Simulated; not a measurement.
## Electronic structure of AlO3 in real space

```yaml
crystal:
  lattice:
    - [2.99464, 0.00000, 0.00000]
    - [0.00000, 3.72781, 0.00000]
    - [0.00000, 0.00000, 7.68212]
  atoms:
    - { symbol: Al, position: [0.50000, 0.00000, 0.89285] }
    - { symbol: Al, position: [0.00000, 0.50000, 0.10715] }
    - { symbol: O, position: [0.50000, 0.50000, 0.26295] }
    - { symbol: O, position: [0.50000, 0.50000, 0.43943] }
    - { symbol: O, position: [0.00000, 0.00000, 0.73705] }
    - { symbol: O, position: [0.00000, 0.00000, 0.56057] }
    - { symbol: O, position: [0.50000, 0.50000, 0.94374] }
    - { symbol: O, position: [0.00000, 0.00000, 0.05626] }
```

Space group Pmmn; a generated structure, not necessarily the stable one; spin-polarised.

Level of theory: DFT PBE, scalar-relativistic, plane waves, PAW.

The density is the valence pseudo-density of a PAW calculation; it isn't the true density close to the nuclei.

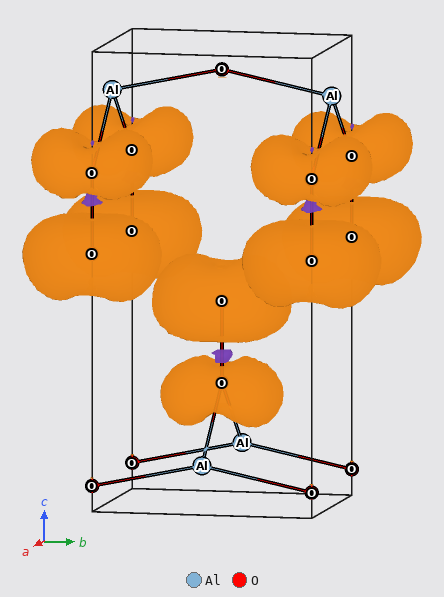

Figure 1. Isosurfaces of the magnetisation density (up minus down) at +0.02 (orange) and −0.02 e/Å³ (purple), seen slightly off an axis. Sticks mark near contacts.

**Where is the spin, and how is it ordered?**

The largest spin moments sit on O: +0.5 μB (×2) in one cell of 8 atoms: parallel main moments (a ferromagnetic arrangement) in this solution. The cell of the calculation (8 atoms) carries 2.0 μB of net spin moment.

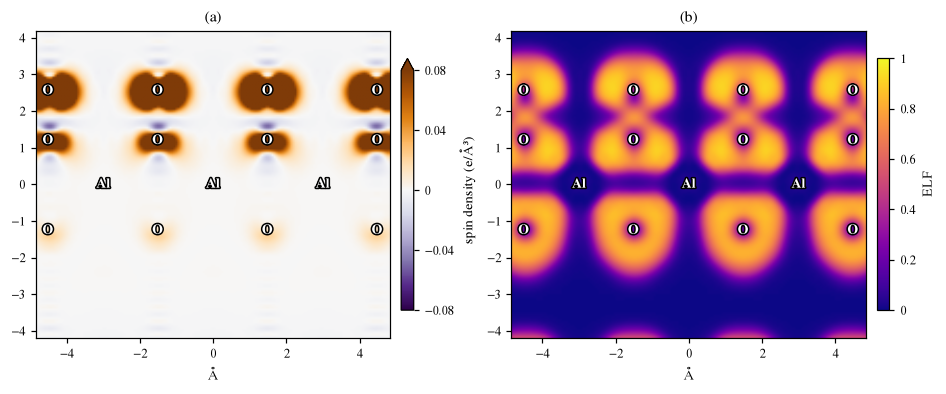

Figure 2. (a) spin density (up minus down); (b) ELF on the (010) plane of the conventional cell.

**Interpret the plot.**

- The section cuts through Al and O sites.
- O–O (1.36 Å): the ELF peaks at about 0.75 between the atoms.
- Al–O (1.92 Å): the ELF peaks at about 0.90 in the valence shell of O, 0.7 Å from its nucleus, and is about 0.80 at the midpoint.
- Al–O (1.95 Å): the ELF peaks at about 0.85 in the valence shell of O, 0.7 Å from its nucleus, and is about 0.80 at the midpoint.
- The ELF also peaks beside O, away from the bonds: non-bonding electrons, paired or unpaired.

**How much charge does the calculation move between the atoms?**

Electrons move from Al towards O. Bader charges: Al +2.54 and O −1.67 to −0.07 e.

**Does the calculation make it a metal, or give it a gap?**

It is metallic or semimetallic at this level of theory: no gap opens.

Run time: the PBE single point behind this (8 atoms in its input) took 3.3 min of wall time on one thread of Intel Xeon at 2.7 GHz, with a peak memory of 0.75 GiB. The command was `dft run input.yaml --threads 1 --pin off --max-ram 2560MiB --backend cpu --events-out ev --progress --plain --runs-dir out`. The host was shared, so the time is rough. The program was a development build.
